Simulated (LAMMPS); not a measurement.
# GaN: geometry relaxation

System: GaN (4 atoms in the cell).
Method: classical potential GaN.tersoff (style tersoff) (LAMMPS 22 Jul 2025 update 4).

The structure was built on a prototype by a generator. The geometry comes from this level: r2SCAN.

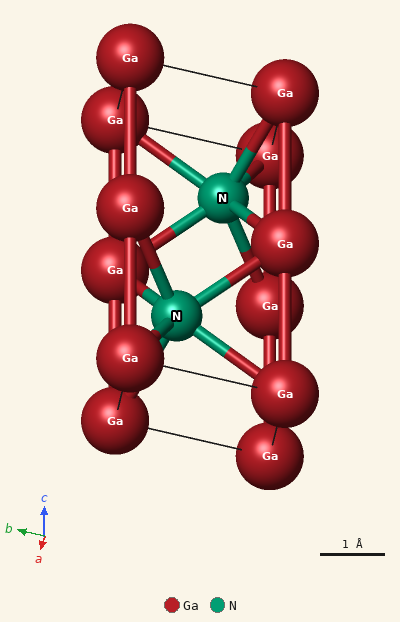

The input geometry (ball-and-stick view of the cell of the calculation, seen at an oblique angle). Near neighbours in the crystal (not all of them lie inside the picture): Ga has 2 Ga at 2.52 Å and 6 N at 2.13 Å; N has 6 Ga at 2.13 Å.

## Key numbers

| quantity | value |
| --- | --- |
| outcome | converged |
| space group (tolerance 0.01 Å) | P6₃/mmc (194) |
| potential energy | −14.3146 eV |
| pressure | 0.00 GPa |
| final volume | 42.93 Å³ |
| final cell | a = 2.937 Å, b = 2.937 Å, c = 5.748 Å, α = 90.00°, β = 90.00°, γ = 120.00° |
| hardware | 1 thread of Arm Neoverse N1, 24 GiB of memory available, shared host |
| peak memory | 0.03 GiB |

## Input
```
units metal
boundary p p p
atom_style atomic
read_data data.lmp
pair_style tersoff
pair_coeff * * GaN.tersoff Ga N
thermo_style custom step pe press pxx pyy pzz pyz pxz pxy vol fmax
thermo_modify format float %.8f
dump 1 all custom 10 dump.lmp id type x y z fx fy fz
dump_modify 1 sort id format float %.8f
thermo 10
fix 1 all box/relax tri 0.0 vmax 0.001
min_style cg
minimize 0.0 1.0e-6 400 4000
minimize 0.0 1.0e-6 400 4000
unfix 1
undump 1
write_dump all custom end.lmp id type x y z modify sort id format float %.8f
run 0
```

## File data.lmp
```
crystal

4 atoms
2 atom types

0.0 2.96720354 xlo xhi
0.0 2.56967364 ylo yhi
0.0 5.03292552 zlo zhi
-1.48360177 0.00000000 0.00000000 xy xz yz

Masses

1 69.7230
2 14.0070

Atoms

1 1 -1.48360177 2.56967364 5.03292552
2 1 2.96720354 0.00000000 2.51646276
3 2 -0.00000000 1.71311576 1.25823138
4 2 1.48360177 0.85655788 3.77469414
```

Run as:
```bash
lmp -in in.lmp -log none -nocite
```

## The program's output
```
using 1 OpenMP thread(s) per MPI task
Reading data file ...
  triclinic box = (0 0 0) to (2.9672035 2.5696736 5.0329255) with tilt (-1.4836018 0 0)
WARNING: Triclinic box skew is large. LAMMPS will run inefficiently. (src/src/domain.cpp:221)
  1 by 1 by 1 MPI processor grid
  reading atoms ...
  4 atoms
  read_data CPU = 0.001 seconds
Neighbor list info ...
  max neighbors/atom: 2000, page size: 100000
  master list distance cutoff = 5.1
  ghost atom cutoff = 5.1
  binsize = 2.55, bins = 2 2 2
  1 neighbor lists, perpetual/occasional/extra = 1 0 0
  (1) pair tersoff, perpetual
      attributes: full, newton on
      pair build: full/bin/atomonly
      stencil: full/bin/3d
      bin: standard
Setting up cg style minimization ...
  Unit style    : metal
  Current step  : 0
WARNING: Energy due to 6 extra global DOFs will be included in minimizer energies
 (src/src/min.cpp:222)
Per MPI rank memory allocation (min/avg/max) = 4.083 | 4.083 | 4.083 Mbytes
   Step         PotEng         Press           Pxx            Pyy            Pzz            Pyz            Pxz            Pxy           Volume          Fmax
         0  -13.50075932 383901.53295208 296205.21137996 296205.22204797 559294.16542830 0.00000000 -0.00000000 0.00000000 38.37477229 0.00000002
        10  -13.67656689 275414.35454822 183136.72633900 183234.03162440 459872.30568125 -0.00000000 0.00000000 -7610.10849948 39.12289019 0.03476535
        20  -13.80250961 198948.20410361 109775.37874400 110039.15873388 377030.07483295 0.00000000 -0.00000000 -10443.53405714 39.78723195 0.05199428
        30  -13.89604490 142290.97121941 60162.66797339 60539.66948085 306170.57620399 0.00000000 0.00000000 -10770.12923178 40.37846685 0.05804382
        40  -13.96676432 98710.40406340 25590.05796438 25982.39618204 244558.75804378 0.00000000 -0.00000000 -9832.02839330 40.89926115 0.05651095
        50  -14.02064643 64518.29725401 1308.36021109 1616.07604702 190630.45550392 -0.00000000 -0.00000000 -8273.10388106 41.34489978 0.04931467
        60  -14.06198867 37938.48846453 -14997.07881215 -14851.69409679 143664.23830253 -0.00000000 0.00000000 -6367.13895513 41.70326042 0.03726590
        70  -14.09415546 18793.19817299 -23577.89563372 -23618.00781748 103575.49797017 0.00000000 0.00000000 -4076.32268107 41.95730861 0.02059895
        80  -14.11907662 8196.23190156 -22729.86623961 -22868.95804648 70187.51999075 -0.00000000 0.00000000 -1128.85863119 42.10264715 0.00068619
        90  -14.14573547 27446.52554164 -23013.33738607 -23118.95281377 128471.86682476 0.00000000 -0.00000000 1196.56584941 42.27580382 0.01194586
       100  -14.18402015 33277.63312987 -30204.41090717 -30261.76406814 160299.07436491 0.00000000 0.00000000 2694.29249917 42.49789405 0.01902786
       110  -14.22695876 28252.94488562 -36703.35736760 -36698.19246657 158160.38449104 0.00000000 0.00000000 4303.01512827 42.69029047 0.02614284
       120  -14.26736939 17468.45753882 -37755.24436550 -37667.28130475 127827.89828671 0.00000000 0.00000000 6327.89479144 42.82644251 0.03396013
       130  -14.29854690 7697.66598799 -27583.50479591 -27438.84563888 78115.34839875 0.00000000 0.00000000 8634.82699095 42.89351688 0.04033399
       140  -14.31373252 1603.42466478 -5135.34077457 -5181.87693855 15127.49170745 0.00000000 -0.00000000 7703.44666985 42.92049231 0.02958740
       150  -14.31463000 -1.65545653 -4.34685722 0.44708154 -1.06659393 0.00000000 0.00000000 -1.94757351 42.92814669 0.00012785
       160  -14.31463000 0.01606445 0.06372886 -0.07316768 0.05763216 0.00000000 0.00000000 -0.10224451 42.92813675 0.00000128
       163  -14.31463000 -0.00431417 -0.01183693 -0.01926270 0.01815711 -0.00000000 0.00000000 -0.00093507 42.92813687 0.00000047
Loop time of 0.0149571 on 1 procs for 163 steps with 4 atoms

100.0% CPU use with 1 MPI tasks x 1 OpenMP threads

Minimization stats:
  Stopping criterion = force tolerance
  Energy initial, next-to-last, final =
     -13.5007593165379   -14.314629999618  -14.3146299996181
  Force two-norm initial, final = 16.73679 9.995407e-07
  Force max component initial, final = 13.396019 5.2150289e-07
  Final line search alpha, max atom move = 1 5.2150289e-07
  Iterations, force evaluations = 163 183

MPI task timing breakdown:
Section |  min time  |  avg time  |  max time  |%varavg| %total
---------------------------------------------------------------
Pair    | 0.012382   | 0.012382   | 0.012382   |   0.0 | 82.78
Neigh   | 0          | 0          | 0          |   0.0 |  0.00
Comm    | 0.00033128 | 0.00033128 | 0.00033128 |   0.0 |  2.21
Output  | 0.00070467 | 0.00070467 | 0.00070467 |   0.0 |  4.71
Modify  | 0          | 0          | 0          |   0.0 |  0.00
Other   |            | 0.00154    |            |       | 10.29

Nlocal:              4 ave           4 max           4 min
Histogram: 1 0 0 0 0 0 0 0 0 0
Nghost:            258 ave         258 max         258 min
Histogram: 1 0 0 0 0 0 0 0 0 0
Neighs:              0 ave           0 max           0 min
Histogram: 1 0 0 0 0 0 0 0 0 0
FullNghs:          228 ave         228 max         228 min
Histogram: 1 0 0 0 0 0 0 0 0 0

Total # of neighbors = 228
Ave neighs/atom = 57
Neighbor list builds = 0
Dangerous builds = 0
Setting up cg style minimization ...
  Unit style    : metal
  Current step  : 163
WARNING: Energy due to 6 extra global DOFs will be included in minimizer energies
 (src/src/min.cpp:222)
Per MPI rank memory allocation (min/avg/max) = 5.469 | 5.469 | 5.469 Mbytes
   Step         PotEng         Press           Pxx            Pyy            Pzz            Pyz            Pxz            Pxy           Volume          Fmax
       163  -14.31463000 -0.00431416 -0.01183691 -0.01926271 0.01815713 0.00000001 -0.00000001 -0.00093507 42.92813687 0.00000047
       164  -14.31463000 0.01373947 0.02007706 0.01835965 0.00278172 -0.00000000 0.00000000 0.00426148 42.92813677 0.00000042
Loop time of 0.000270499 on 1 procs for 1 steps with 4 atoms

0.0% CPU use with 1 MPI tasks x 1 OpenMP threads

Minimization stats:
  Stopping criterion = force tolerance
  Energy initial, next-to-last, final =
      -14.314629999618   -14.314629999618   -14.314629999618
  Force two-norm initial, final = 1.0230369e-06 9.4987022e-07
  Force max component initial, final = 5.1611815e-07 5.3793741e-07
  Final line search alpha, max atom move = 1 5.3793741e-07
  Iterations, force evaluations = 1 2

MPI task timing breakdown:
Section |  min time  |  avg time  |  max time  |%varavg| %total
---------------------------------------------------------------
Pair    | 0.00020047 | 0.00020047 | 0.00020047 |   0.0 | 74.11
Neigh   | 0          | 0          | 0          |   0.0 |  0.00
Comm    | 6.318e-06  | 6.318e-06  | 6.318e-06  |   0.0 |  2.34
Output  | 0          | 0          | 0          |   0.0 |  0.00
Modify  | 0          | 0          | 0          |   0.0 |  0.00
Other   |            | 6.371e-05  |            |       | 23.55

Nlocal:              4 ave           4 max           4 min
Histogram: 1 0 0 0 0 0 0 0 0 0
Nghost:            326 ave         326 max         326 min
Histogram: 1 0 0 0 0 0 0 0 0 0
Neighs:              0 ave           0 max           0 min
Histogram: 1 0 0 0 0 0 0 0 0 0
FullNghs:          220 ave         220 max         220 min
Histogram: 1 0 0 0 0 0 0 0 0 0

Total # of neighbors = 220
Ave neighs/atom = 55
Neighbor list builds = 0
Dangerous builds = 0
WARNING: No fixes with time integration, atoms won't move
Setting up Verlet run ...
  Unit style    : metal
  Current step  : 164
  Time step     : 0.001
Per MPI rank memory allocation (min/avg/max) = 3.094 | 3.094 | 3.094 Mbytes
   Step         PotEng         Press           Pxx            Pyy            Pzz            Pyz            Pxz            Pxy           Volume          Fmax
       164  -14.31463000 0.01373946 0.02007706 0.01835962 0.00278172 -0.00000000 0.00000000 0.00426147 42.92813677 0.00000042
Loop time of 1.395e-06 on 1 procs for 0 steps with 4 atoms

0.0% CPU use with 1 MPI tasks x 1 OpenMP threads

MPI task timing breakdown:
Section |  min time  |  avg time  |  max time  |%varavg| %total
---------------------------------------------------------------
Pair    | 0          | 0          | 0          |   0.0 |  0.00
Neigh   | 0          | 0          | 0          |   0.0 |  0.00
Comm    | 0          | 0          | 0          |   0.0 |  0.00
Output  | 0          | 0          | 0          |   0.0 |  0.00
Modify  | 0          | 0          | 0          |   0.0 |  0.00
Other   |            | 1.395e-06  |            |       |100.00

Nlocal:              4 ave           4 max           4 min
Histogram: 1 0 0 0 0 0 0 0 0 0
Nghost:            326 ave         326 max         326 min
Histogram: 1 0 0 0 0 0 0 0 0 0
Neighs:              0 ave           0 max           0 min
Histogram: 1 0 0 0 0 0 0 0 0 0
FullNghs:          220 ave         220 max         220 min
Histogram: 1 0 0 0 0 0 0 0 0 0

Total # of neighbors = 220
Ave neighs/atom = 55
Neighbor list builds = 0
Dangerous builds = 0
```

## Trajectory as extended XYZ (Å, eV, eV/Å), 19 frames, from step=0 to step=164
```
4
Lattice="2.9672 0.0000 0.0000 -1.4836 2.5697 0.0000 0.0000 0.0000 5.0329" Properties=species:S:1:pos:R:3:forces:R:3 step=0 energy=-13.50076 pressure_GPa=38.39
Ga    0.0000    0.0000    0.0000    0.0000   0.0000   0.0000
Ga    0.0000    0.0000    2.5165    0.0000   0.0000   0.0000
N     0.0000    1.7131    1.2582    0.0000   0.0000   0.0000
N     1.4836    0.8566    3.7747    0.0000   0.0000   0.0000
4
Lattice="2.9811 0.0000 0.0000 -1.4839 2.5817 0.0000 0.0000 0.0000 5.0833" Properties=species:S:1:pos:R:3:forces:R:3 step=10 energy=-13.67657 pressure_GPa=27.54
Ga   -0.0070   -0.0060   -0.0252    0.0000   0.0000   0.0000
Ga   -0.0070   -0.0060    2.5165    0.0000   0.0000   0.0000
N    -0.0025    1.7151    1.2456    0.0348  -0.0001   0.0000
N     1.4858    0.8545    3.7873   -0.0348   0.0001   0.0000
4
Lattice="2.9915 0.0000 0.0000 -1.4846 2.5908 0.0000 0.0000 0.0000 5.1336" Properties=species:S:1:pos:R:3:forces:R:3 step=20 energy=-13.80251 pressure_GPa=19.89
Ga   -0.0122   -0.0105   -0.0503    0.0000   0.0000   0.0000
Ga   -0.0122   -0.0105    2.5165    0.0000   0.0000   0.0000
N    -0.0047    1.7166    1.2331    0.0520  -0.0004   0.0000
N     1.4873    0.8530    3.7999   -0.0520   0.0004   0.0000
4
Lattice="2.9990 0.0000 0.0000 -1.4857 2.5973 0.0000 0.0000 0.0000 5.1839" Properties=species:S:1:pos:R:3:forces:R:3 step=30 energy=-13.89604 pressure_GPa=14.23
Ga   -0.0159   -0.0138   -0.0755    0.0000   0.0000   0.0000
Ga   -0.0159   -0.0138    2.5165    0.0000   0.0000   0.0000
N    -0.0066    1.7177    1.2205    0.0580  -0.0006   0.0000
N     1.4881    0.8520    3.8124   -0.0580   0.0006   0.0000
4
Lattice="3.0037 0.0000 0.0000 -1.4870 2.6014 0.0000 0.0000 0.0000 5.2342" Properties=species:S:1:pos:R:3:forces:R:3 step=40 energy=-13.96676 pressure_GPa=9.87
Ga   -0.0183   -0.0158   -0.1007    0.0000   0.0000   0.0000
Ga   -0.0183   -0.0158    2.5165    0.0000   0.0000   0.0000
N    -0.0082    1.7184    1.2079    0.0565  -0.0007   0.0000
N     1.4883    0.8513    3.8250   -0.0565   0.0007   0.0000
4
Lattice="3.0056 0.0000 0.0000 -1.4885 2.6030 0.0000 0.0000 0.0000 5.2846" Properties=species:S:1:pos:R:3:forces:R:3 step=50 energy=-14.02065 pressure_GPa=6.45
Ga   -0.0192   -0.0167   -0.1258    0.0000   0.0000   0.0000
Ga   -0.0192   -0.0167    2.5165    0.0000   0.0000   0.0000
N    -0.0094    1.7187    1.1953    0.0493  -0.0008   0.0000
N     1.4881    0.8510    3.8376   -0.0493   0.0008   0.0000
4
Lattice="3.0043 0.0000 0.0000 -1.4901 2.6020 0.0000 0.0000 0.0000 5.3349" Properties=species:S:1:pos:R:3:forces:R:3 step=60 energy=-14.06199 pressure_GPa=3.79
Ga   -0.0185   -0.0161   -0.1510    0.0000   0.0000   0.0000
Ga   -0.0185   -0.0161    2.5165    0.0000   0.0000   0.0000
N    -0.0101    1.7185    1.1827    0.0373  -0.0007   0.0000
N     1.4872    0.8512    3.8502   -0.0373   0.0007   0.0000
4
Lattice="2.9993 0.0000 0.0000 -1.4916 2.5977 0.0000 0.0000 0.0000 5.3852" Properties=species:S:1:pos:R:3:forces:R:3 step=70 energy=-14.09416 pressure_GPa=1.88
Ga   -0.0161   -0.0140   -0.1762    0.0000   0.0000   0.0000
Ga   -0.0161   -0.0140    2.5165    0.0000   0.0000   0.0000
N    -0.0102    1.7178    1.1702    0.0206  -0.0006   0.0000
N     1.4858    0.8519    3.8628   -0.0206   0.0006   0.0000
4
Lattice="2.9906 0.0000 0.0000 -1.4928 2.5901 0.0000 0.0000 0.0000 5.4356" Properties=species:S:1:pos:R:3:forces:R:3 step=80 energy=-14.11908 pressure_GPa=0.82
Ga   -0.0117   -0.0102   -0.2013    0.0000   0.0000   0.0000
Ga   -0.0117   -0.0102    2.5165    0.0000   0.0000   0.0000
N    -0.0094    1.7165    1.1576    0.0007  -0.0003   0.0000
N     1.4839    0.8532    3.8754   -0.0007   0.0003   0.0000
4
Lattice="2.9830 0.0000 0.0000 -1.4928 2.5834 0.0000 0.0000 0.0000 5.4859" Properties=species:S:1:pos:R:3:forces:R:3 step=90 energy=-14.14574 pressure_GPa=2.74
Ga   -0.0079   -0.0069   -0.2265    0.0000   0.0000   0.0000
Ga   -0.0079   -0.0069    2.5165    0.0000   0.0000   0.0000
N    -0.0082    1.7154    1.1450   -0.0119  -0.0002   0.0000
N     1.4826    0.8543    3.8879    0.0119   0.0002   0.0000
4
Lattice="2.9772 0.0000 0.0000 -1.4923 2.5784 0.0000 0.0000 0.0000 5.5362" Properties=species:S:1:pos:R:3:forces:R:3 step=100 energy=-14.18402 pressure_GPa=3.33
Ga   -0.0050   -0.0044   -0.2516    0.0000   0.0000   0.0000
Ga   -0.0050   -0.0044    2.5165    0.0000   0.0000   0.0000
N    -0.0070    1.7146    1.1324   -0.0190  -0.0002   0.0000
N     1.4819    0.8551    3.9005    0.0190   0.0002   0.0000
4
Lattice="2.9704 0.0000 0.0000 -1.4915 2.5726 0.0000 0.0000 0.0000 5.5865" Properties=species:S:1:pos:R:3:forces:R:3 step=110 energy=-14.22696 pressure_GPa=2.83
Ga   -0.0016   -0.0014   -0.2768    0.0000   0.0000   0.0000
Ga   -0.0016   -0.0014    2.5165    0.0000   0.0000   0.0000
N    -0.0054    1.7136    1.1198   -0.0261  -0.0002   0.0000
N     1.4811    0.8561    3.9131    0.0261   0.0002   0.0000
4
Lattice="2.9619 0.0000 0.0000 -1.4902 2.5651 0.0000 0.0000 0.0000 5.6369" Properties=species:S:1:pos:R:3:forces:R:3 step=120 energy=-14.26737 pressure_GPa=1.75
Ga    0.0027    0.0023   -0.3020    0.0000   0.0000   0.0000
Ga    0.0027    0.0023    2.5165    0.0000   0.0000   0.0000
N    -0.0031    1.7123    1.1072   -0.0340  -0.0003   0.0000
N     1.4802    0.8573    3.9257    0.0340   0.0003   0.0000
4
Lattice="2.9510 0.0000 0.0000 -1.4874 2.5558 0.0000 0.0000 0.0000 5.6872" Properties=species:S:1:pos:R:3:forces:R:3 step=130 energy=-14.29855 pressure_GPa=0.77
Ga    0.0081    0.0070   -0.3271    0.0000   0.0000   0.0000
Ga    0.0081    0.0070    2.5165    0.0000   0.0000   0.0000
N     0.0004    1.7108    1.0947   -0.0403  -0.0004   0.0000
N     1.4794    0.8589    3.9383    0.0403   0.0004   0.0000
4
Lattice="2.9389 0.0000 0.0000 -1.4794 2.5454 0.0000 0.0000 0.0000 5.7375" Properties=species:S:1:pos:R:3:forces:R:3 step=140 energy=-14.31373 pressure_GPa=0.16
Ga    0.0141    0.0122   -0.3523    0.0000   0.0000   0.0000
Ga    0.0141    0.0122    2.5165    0.0000   0.0000   0.0000
N     0.0073    1.7090    1.0821   -0.0296  -0.0004   0.0000
N     1.4805    0.8606    3.9508    0.0296   0.0004   0.0000
4
Lattice="2.9366 0.0000 0.0000 -1.4683 2.5431 0.0000 0.0000 0.0000 5.7482" Properties=species:S:1:pos:R:3:forces:R:3 step=150 energy=-14.31463 pressure_GPa=-0.00
Ga    0.0153    0.0133   -0.3576    0.0000   0.0000   0.0000
Ga    0.0153    0.0133    2.5165    0.0000   0.0000   0.0000
N     0.0153    1.7087    1.0794   -0.0001   0.0000   0.0000
N     1.4836    0.8610    3.9535    0.0001   0.0000   0.0000
4
Lattice="2.9366 0.0000 0.0000 -1.4683 2.5431 0.0000 0.0000 0.0000 5.7482" Properties=species:S:1:pos:R:3:forces:R:3 step=160 energy=-14.31463 pressure_GPa=0.00
Ga    0.0153    0.0133   -0.3576    0.0000   0.0000   0.0000
Ga    0.0153    0.0133    2.5165    0.0000   0.0000   0.0000
N     0.0153    1.7087    1.0794    0.0000   0.0000   0.0000
N     1.4836    0.8610    3.9535    0.0000   0.0000   0.0000
4
Lattice="2.9366 0.0000 0.0000 -1.4683 2.5431 0.0000 0.0000 0.0000 5.7482" Properties=species:S:1:pos:R:3:forces:R:3 step=163 energy=-14.31463 pressure_GPa=-0.00
Ga    0.0153    0.0133   -0.3576    0.0000   0.0000   0.0000
Ga    0.0153    0.0133    2.5165    0.0000   0.0000   0.0000
N     0.0153    1.7087    1.0794    0.0000   0.0000   0.0000
N     1.4836    0.8610    3.9535    0.0000   0.0000   0.0000
4
Lattice="2.9366 0.0000 0.0000 -1.4683 2.5431 0.0000 0.0000 0.0000 5.7482" Properties=species:S:1:pos:R:3:forces:R:3 step=164 energy=-14.31463 pressure_GPa=0.00
Ga   -1.4530    2.5564    5.3906    0.0000   0.0000   0.0000
Ga   -1.4530    2.5564    2.5165    0.0000   0.0000   0.0000
N     0.0153    1.7087    1.0794    0.0000   0.0000   0.0000
N     1.4836    0.8610    3.9535    0.0000   0.0000   0.0000
```

Run time: the LAMMPS run behind this (4 atoms in its input) took 0.16 s on one thread of Arm Neoverse N1. The machine was shared with other jobs, which can slow a run.
